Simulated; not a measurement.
# CoO: what the fields show

```
Co O
1.0
     2.80717    0.00000    0.00000
    -1.40359    2.43108    0.00000
     0.00000    0.00000    2.71305
Co O
1 1
Direct
  0.00000 0.00000 0.50000
  0.66667 0.33333 0.00000
```

Space group P-6m2; a generated structure, not necessarily the stable one; spin-polarised.

Method: Kohn-Sham DFT of a periodic cell, PBE with D4, built-in PAW.

Core electrons are frozen (PAW), and the valence fields are smoothed inside the atomic spheres.

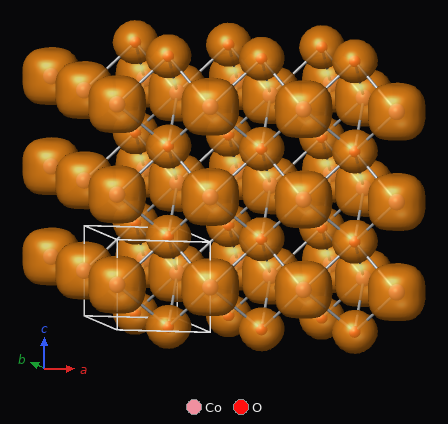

Figure 1. Isosurface of the spin density (up minus down) at +0.1 e/Å³ (orange), seen slightly off an axis. Sticks mark near contacts.

Which atoms carry the moments, and with what signs?

Answer. The largest spin moments sit on Co: +2.5 μB in one cell of 2 atoms, with smaller moments on other sites: O (up to +0.43 μB): parallel main moments, as they must be, since the calculation's own cell holds one magnetic site. The cell of the calculation (2 atoms) carries 3.0 μB of net spin moment.

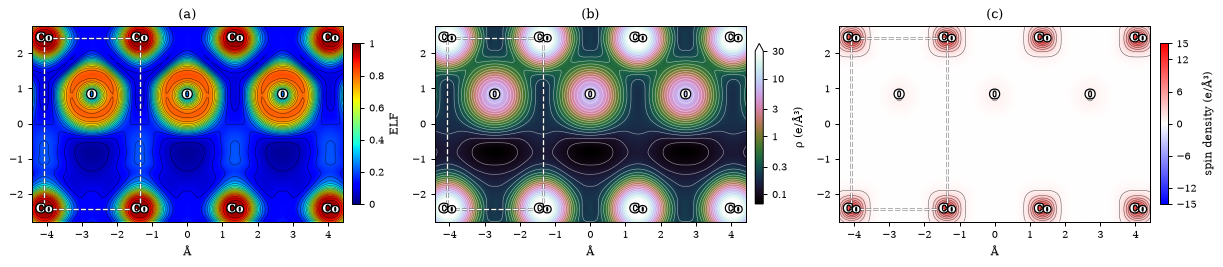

Figure 2. (a) electron localisation function; (b) valence electron density; (c) spin density (up minus down) on the (110) plane of the conventional cell.

What do the fields say about this system?

Answer.
- Atoms in the plane: Co and O.
- Co–O (2.11 Å): ρ at the midpoint is about 0.45 e/Å³; the ELF peaks at about 0.80 in the valence shell of O, 0.6 Å from its nucleus, and is about 0.15 at the midpoint: no localised pair shows between them.
- Between the atoms the lowest density in this plane is 0.07 e/Å³.
- The features right at Co lie inside the PAW spheres, where the map follows smoothed inner orbitals and isn't to be read closely.

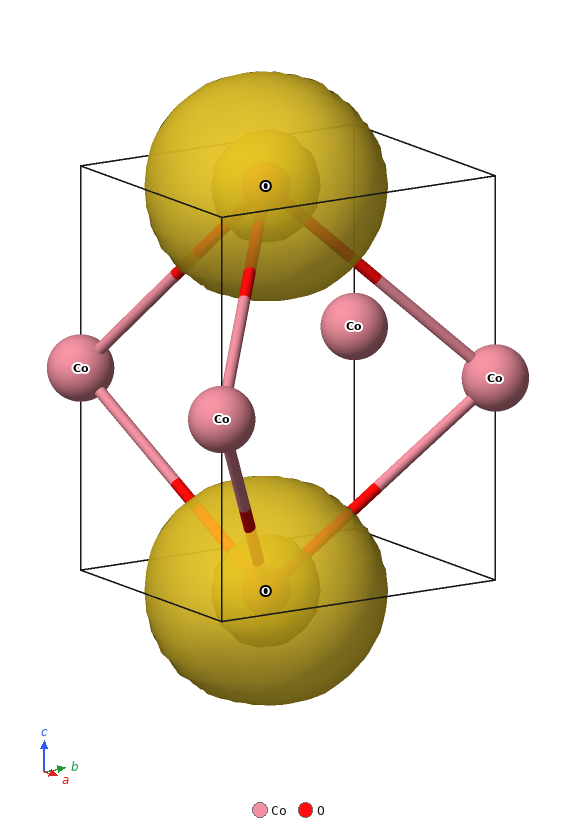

Figure 3. Isosurface of the ELF at 0.7 (yellow), seen slightly off an axis. Only the valence region is drawn (cores and ρ < 0.01 e/Å³ removed). Sticks mark near contacts.

Where are the electrons localised?

Answer. The surface consists of one region wrapped around O (its valence shell), counted in one cell of 2 atoms. Any copies at cell faces, edges or corners count once.

Does the calculation make it a metal, or give it a gap?

Answer. It has no gap at the Fermi level in this calculation; for some compounds with open d or f shells that is a failure of the functional, or of the magnetic order tried, and not a property.

Cost: the PBE+D4 cell relaxation behind this (2 atoms in its input) needed 19 s of wall time on 2 threads of Arm Neoverse V2, with a peak memory of 0.3 GiB. Command: `dft run input.yaml --threads 2 --pin off --max-ram 5632MiB --backend cpu --events-out ev --progress --plain --runs-dir out`. The host was shared, so the time is rough. The program was a development build.
